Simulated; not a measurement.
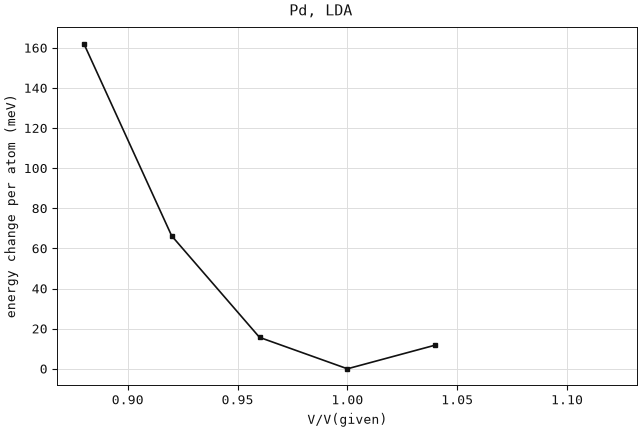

The figure shows the energy change per atom against V/V(given) for Pd, space group Pm-3m (No. 221).

The given structure:
```
Pd
1.0
     0.00000    2.53755    2.53755
     2.53755    0.00000    2.53755
     2.53755    2.53755    0.00000
Pd
2
Cartesian
  0.0000 0.0000 0.0000
  2.5375 2.5375 2.5375
```

Calculation: plane-wave DFT, scalar-relativistic PAW made under PBE with cores redone for the functional, no dispersion; the given relaxed cell is scaled uniformly, energy at zero smearing counts from the unscaled cell, pressure at the given Fermi-Dirac smearing is positive in compression. Level: LDA, spin-polarised. The state reached is without moments.

```json
{"setting": "wave cutoff", "value": "420 eV"}
{"setting": "smearing width", "value": "0.05 eV"}
{"setting": "k mesh", "value": "18×18×18"}
```

V(given) is 16.34 Å³/atom.

The points at V/V(given) 1.08 and 1.12 are left out of the plot. What values does the calculation give there?

| V/V(given) | energy change per atom (meV) |
| --- | --- |
| 1.08 | 45 |
| 1.12 | 95 |

Time and hardware: 7 timed runs behind this (inputs of 2 atoms) took 5.8 to 18 s of wall time each (median 7.8 s), on 2 threads (processor not recorded). The program was a development build.
